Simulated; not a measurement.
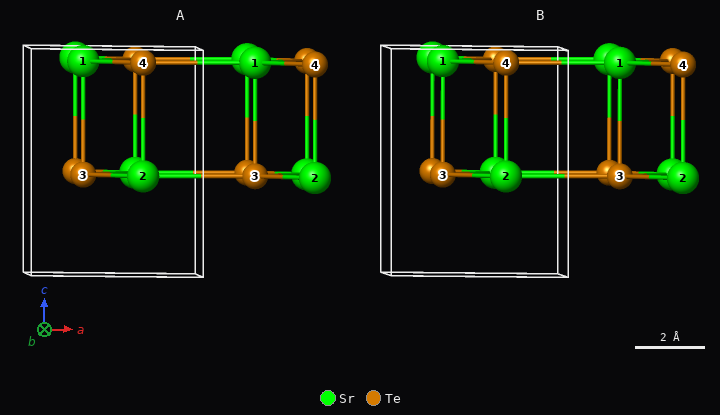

Two geometries of crystalline SrTe (built on the wurtzite type) at its r2SCAN-relaxed geometry: one is the relaxed structure, the other was perturbed away from it. Style: ball-and-stick. Shown: the cell of the calculation, repeated 2 × 2 × 1 with one cell outlined, from a free direction.

Level of theory: DFT, r2SCAN, plane waves, PAW. Settings: plane-wave cutoff 500 eV; k-point mesh 6 × 6 × 4; occupations fixed; no spin polarisation.

Which one is perturbed?

Answer. Structure B is the perturbed one. The cell is strained by +3.0 % along a and none across it (volume +3.0 %). The atoms were relaxed with r2SCAN under that strain, and this is a single point on that geometry. It costs 4.3 meV per atom. The pressure goes from 0.0 to −0.7 GPa. The principal stresses (compression positive) are −0.2 GPa along c, −0.8 GPa along [1 2 0], −1.0 GPa along a. The forces stay under 0.01 eV/Å. Among the bonded contacts that change: Sr–Te 3.278 → 3.324 to 3.330 Å. The space group (tolerance 0.01 Å) goes from P6_3/mmc (No. 194) to Cmcm (No. 63).

Cost: of two timed runs behind this (r2SCAN single point; inputs of 4 atoms), the shorter needed 28 s of wall time and the longer 41 s, on 2 threads (processor not recorded). Launch command: `dft run input.yaml --threads 2 --pin off --max-ram 2211MiB --backend cpu --events-out ev --progress --plain --runs-dir out`. The program was a development build.
